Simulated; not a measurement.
**What a change does: single-point calculation on PtTe**

System: PtTe (R-3m, 4 atoms in the cell).
Method of run 1: DFT, PBE, PAW with the program's default frozen-core files, scalar-relativistic, no spin polarisation.

Text and figures count atoms from 1; the logs count them from 0 in places.

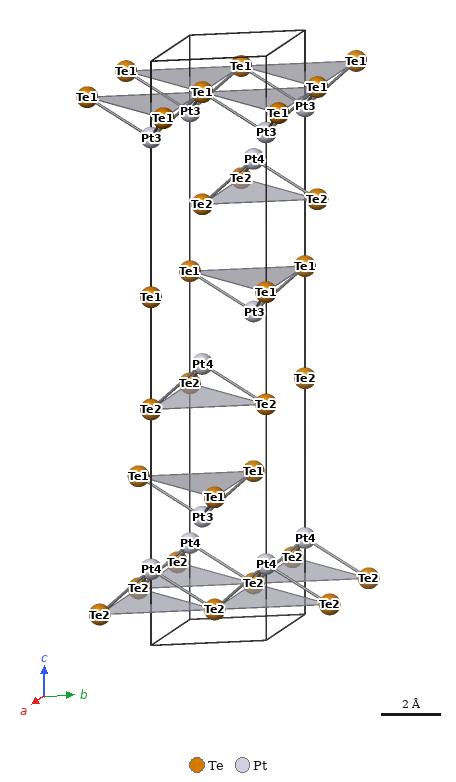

Fig. 1: The structure (polyhedral view of the cell 3 times as large as that of the calculation, set on its symmetry axes, seen slightly off an axis; polyhedra are completed across the faces of the cell; atoms are numbered from 1 in the order of the input).

### Input file, run 1
```yaml
crystal:
  lattice:
    - [2.0066981676, 1.1585677272, 6.8726522749]
    - [-2.0066981676, 1.1585677272, 6.8726522749]
    - [0.0, -2.3171354545, 6.8726522749]
  atoms:
    - { symbol: Te, position: [0.5960105614, 0.5960105614, 0.5960105614] }
    - { symbol: Te, position: [0.4039894386, 0.4039894386, 0.4039894386] }
    - { symbol: Pt, position: [0.8693472735, 0.8693472735, 0.8693472735] }
    - { symbol: Pt, position: [0.1306527265, 0.1306527265, 0.1306527265] }
kpoints:
  mp_grid: { grid: [11, 11, 11] }
scf:
  occupations: { method: fermi_dirac, width: 0.05 }
hamiltonian:
  xc: pbe
  pseudopotentials: { kind: paw }
output:
  forces: true
  stress: true
  eigenvalues: true
  populations: true
```

Command:
```bash
dft run input.yaml --threads 1 --pin off --max-ram 3072MiB --backend cpu --events-out ev --progress --plain --runs-dir out
```

Hardware: 1 thread of Intel Xeon (Granite Rapids), 64 GiB of memory available, shared host.

### Output, shortened to warnings, some set-up lines, iterations and results (run 1)
```
Basis set: ecut = 420 eV, 1883 PW (Γ), FFT grids on a1−a3, a2−a3, a3, exchange–correlation on 54×54×100 points (8 copies of the dense FFT grid, shifted against one another)
Symmetry: 12 space group operations
k-points: 146 of 1331
Initial density: superposition of atomic densities (neutral atoms: chi_scale 0, normalization atom), corrected by the library's trained network
[...]
SCF iter   1: F=—  HF=-39007.299059 eV  |F-HF|=—  |Δ(HF+E_count)|=         —  Δρ=4.06e-3  dr2=1.55e-2  ethr=1.77e-3  ⟨swp⟩=6.5  Hψ=23905  notcnv=0  defer=5
SCF iter   2: F=—  HF=-39007.300422 eV  |F-HF|=—  |Δ(HF+E_count)|=   1.36e-3  Δρ=2.11e-3  dr2=5.65e-3  ethr=2.29e-5  ⟨swp⟩=2.0  Hψ=11741  notcnv=0  defer=234
SCF iter   3: F=—  HF=-39007.298987 eV  |F-HF|=—  |Δ(HF+E_count)|=   1.43e-3  Δρ=5.32e-4  dr2=3.84e-4  ethr=8.30e-6  ⟨swp⟩=2.0  Hψ=9953  notcnv=0  defer=234
SCF iter   4: F=—  HF=-39007.298913 eV  |F-HF|=—  |Δ(HF+E_count)|=   7.37e-5  Δρ=1.32e-4  dr2=1.82e-5  ethr=5.65e-7  ⟨swp⟩=2.0  Hψ=9512  notcnv=0  defer=234
SCF iter   5: F=—  HF=-39007.298921 eV  |F-HF|=—  |Δ(HF+E_count)|=   7.27e-6  Δρ=3.85e-5  dr2=1.45e-6  ethr=2.68e-8  ⟨swp⟩=2.2  Hψ=8487  notcnv=0  defer=234
SCF iter   6: F=-39007.298921 eV  HF=-39007.298921 eV  |F-HF|=1.04e-8  |Δ(HF+E_count)|=   9.94e-8  Δρ=8.66e-6  dr2=5.99e-8  ethr=1.47e-10  ⟨swp⟩=8.2  Hψ=30080  notcnv=0
SCF 1 converged in 6 iterations: F = -39007.298921 eV  dr2 = 5.99e-8
SCF converged after 6 iterations
Free energy (F): -39007.298921 eV
Harris-Foulkes:  -39007.298921 eV  (|F-HF|=1.04e-8)
Internal energy: -39007.283846 eV  (E = F + TS)
E sigma→0 (E₀):  -39007.291383 eV
Entropy (-TS):   -0.015074 eV (-3.769 meV/atom)
Fermi energy:    13.454417 eV
--- Per-component energies (eV) ---
  E_band       = -991.925967
  E_kinetic    = 1637.768876
  E_local      = -7424.774114  (includes V_loc(G=0)·N_el)
  E_nonlocal   = -221.513065
  E_hartree    = 3585.129451
  E_xc         = -772.497831
  E_vxc        = -814.446586  (∫ρ·V_xc dr)
  E_paw        = -28233.901386  (= ΣΔE_a)
  E_vpaw       = -1339.226058  (= ΣTr[D̂ρ^β])
  E_aug_tail   = 0.000071  (compensation charges beyond the density's cutoff)
  E_ewald      = -7577.495847
  E_smearing   = -0.015074  (= −TS)
  E_closure    = -0.000000  (closes the sum)
  Σ components = -39007.298921   (vs F -39007.298921, Δ=0.00e0)
--- Forces (eV/Å), atoms counted from 1 ---
  atom   1  Te    -0.00000000     0.00000000    -0.00022935
  atom   2  Te     0.00000000    -0.00000000     0.00022935
  atom   3  Pt     0.00000000     0.00000000    -0.00038594
  atom   4  Pt     0.00000000    -0.00000000     0.00038594
  max |Σ_I F_I| component: 5.42e-20 eV/Å
--- Stress (GPa, compression-positive) ---
       -0.009616       0.000000       0.000000
        0.000000      -0.009616       0.000000
        0.000000       0.000000      -0.011076
  P = ⅓ Tr σ = -0.0101 GPa (-0.101 kbar)
--- Löwdin populations: 4 sites ---
  site symbol       q [e]
     0     Te     15.9113
     1     Te     15.9113
     2     Pt     17.8867
     3     Pt     17.8867
  spilling = 0.005939 (of n_electrons = 68.000000)
```

The input of run 2 differs as follows (lines with − go, lines with + come):
```diff
-  occupations: { method: fermi_dirac, width: 0.05 }
+  occupations: { method: cold, width: 0.2 }
+  hubbard: { sites: [{ species: Pt, l: d, u_eff: 3.0 }], double_counting: amf }
+  write_density: true
+  write_potential: true
+  elf: true
+  volumetric_format: npy
```

What does this change do to the results?

The total energies belong to different models, so their difference says nothing on which is more stable or more accurate. The pressure goes from −0.01 to 0.26 GPa. The largest force goes from 0.000 to 0.155 eV/Å. The SCF takes 8 iterations against 6. On the same kind of shared host run 2 took about 1.7 times as long. The two runs start from different initial densities, which also moves the count.

### Output, shortened to warnings, some set-up lines, iterations and results (run 2)
```
Basis set: ecut = 420 eV, 1883 PW (Γ), FFT grids on a1−a2, a2, −a2+a3, exchange–correlation on 54×100×54 points (8 copies of the dense FFT grid, shifted against one another)
Symmetry: 12 space group operations
k-points: 146 of 1331
Initial density: superposition of atomic densities (chi_scale 0.1, normalization cell, long waves of neutral atoms under a Hubbard term (reshape's long-wave potential 0.07 eV rms, cloud 2.74 Å wide))
[...]
SCF iter   1: F=—  HF=-39008.526076 eV  |F-HF|=—  |Δ(HF+E_count)|=         —  Δρ=7.47e-2  dr2=6.79e0  ethr=3.10e-3  ⟨swp⟩=6.4  Hψ=23257  notcnv=0
SCF iter   2: F=—  HF=-39007.614254 eV  |F-HF|=—  |Δ(HF+E_count)|=   9.12e-1  S|Δr|=    0.00e0  Δρ=2.95e-2  dr2=1.07e0  ethr=3.10e-3  ⟨swp⟩=3.0  Hψ=13214  notcnv=0  defer=274
SCF iter   3: F=—  HF=-39007.518490 eV  |F-HF|=—  |Δ(HF+E_count)|=   9.58e-2  S|Δr|=    0.00e0  Δρ=5.63e-3  dr2=1.27e-2  ethr=1.57e-3  ⟨swp⟩=2.4  Hψ=10413  notcnv=0  defer=272
SCF iter   4: F=—  HF=-39007.520788 eV  |F-HF|=—  |Δ(HF+E_count)|=   2.30e-3  S|Δr|=    0.00e0  Δρ=1.20e-3  dr2=1.12e-3  ethr=1.87e-5  ⟨swp⟩=2.4  Hψ=10573  notcnv=0  defer=272
SCF iter   5: F=—  HF=-39007.520480 eV  |F-HF|=—  |Δ(HF+E_count)|=   3.08e-4  S|Δr|=    0.00e0  Δρ=3.31e-4  dr2=1.19e-4  ethr=1.64e-6  ⟨swp⟩=2.0  Hψ=9474  notcnv=0  defer=272
SCF iter   6: F=—  HF=-39007.520461 eV  |F-HF|=—  |Δ(HF+E_count)|=   1.92e-5  S|Δr|=    0.00e0  Δρ=7.02e-5  dr2=3.52e-6  ethr=1.75e-7  ⟨swp⟩=2.0  Hψ=9475  notcnv=0  defer=272
SCF iter   7: F=—  HF=-39007.520459 eV  |F-HF|=—  |Δ(HF+E_count)|=   1.93e-6  S|Δr|=    0.00e0  Δρ=1.21e-5  dr2=9.62e-8  ethr=1.47e-10  ⟨swp⟩=14.5  Hψ=48373  notcnv=0
SCF iter   8: F=-39007.520459 eV  HF=-39007.520459 eV  |F-HF|=2.75e-9  |Δ(HF+E_count)|=   8.37e-9  S|Δr|=    0.00e0  Δρ=2.01e-6  dr2=4.08e-9  ethr=1.41e-10  ⟨swp⟩=6.2  …
SCF 1 converged in 8 iterations: F = -39007.520459 eV  dr2 = 4.08e-9
SCF converged after 8 iterations
Stability not checked: this state was not tested for a lower state beside it, because cold or Methfessel-Paxton smearing, or corrected tetrahedra, fill the levels in a way that the test cannot read (fill_not_monotonic; see scf.lower_state_search)
Free energy (F): -39007.520459 eV
Harris-Foulkes:  -39007.520459 eV  (|F-HF|=2.75e-9)
Internal energy: -39007.523446 eV  (E = F + TS)
E sigma→0 (E₀):  -39007.521454 eV
Entropy (-TS):   0.002987 eV (0.747 meV/atom)
Fermi energy:    13.464034 eV
--- Per-component energies (eV) ---
  E_band       = -994.031444
  E_kinetic    = 1637.352520
  E_local      = -7422.625919  (includes V_loc(G=0)·N_el)
  E_nonlocal   = -221.725963
  E_hartree    = 3583.529425
  E_xc         = -772.515533
  E_vxc        = -814.467930  (∫ρ·V_xc dr)
  E_hubbard    = -0.257866  (on-site DFT+U / exact-exchange correction)
  E_vhub       = -0.515726  (the Hubbard potential's part of the band-sum identity)
  E_paw        = -28233.784332  (= ΣΔE_a)
  E_vpaw       = -1339.110547  (= ΣTr[D̂ρ^β])
  E_aug_tail   = 0.000070  (compensation charges beyond the density's cutoff)
  E_ewald      = -7577.495847
  E_smearing   = 0.002987  (= −TS)
  E_closure    = -0.000000  (closes the sum)
  Σ components = -39007.520459   (vs F -39007.520459, Δ=0.00e0)
DFT+U double counting: amf (around mean field; hamiltonian.hubbard.double_counting)
--- Forces (eV/Å), atoms counted from 1 ---
  atom   1  Te     0.00000000    -0.00000000     0.07664802
  atom   2  Te    -0.00000000     0.00000000    -0.07664802
  atom   3  Pt     0.00000000     0.00000000    -0.15453464
  atom   4  Pt     0.00000000    -0.00000000     0.15453464
  max |Σ_I F_I| component: 5.55e-17 eV/Å
--- Stress (GPa, compression-positive) ---
        0.283444       0.000000      -0.000000
        0.000000       0.283444       0.000000
        0.000000       0.000000       0.203510
  P = ⅓ Tr σ = 0.2568 GPa (2.568 kbar)
Occupation matrices written to [file]
--- Löwdin populations: 4 sites ---
  site symbol       q [e]
     0     Te     15.9311
     1     Te     15.9311
     2     Pt     17.8682
     3     Pt     17.8682
  spilling = 0.005904 (of n_electrons = 68.000000)
```

### The two runs side by side

```tsv
quantity	run 1	run 2
outcome	converged	converged
free energy per atom (eV)	−9751.8247	−9751.8801
energy per atom, smearing taken to zero (eV)	−9751.8228	−9751.8804
pressure (GPa)	−0.01	0.26
largest force (eV/Å)	0.000	0.155
SCF iterations	6	8
irreducible k-points	146	146
plane waves at Γ	1883	1883
wall time (shared host)	15 s	25 s
```

For both runs: Spin–orbit coupling is left out, which matters for Pt. For run 2: These settings are looser than, or depart from, a standard set-up, so the numbers are not reference values for this system.
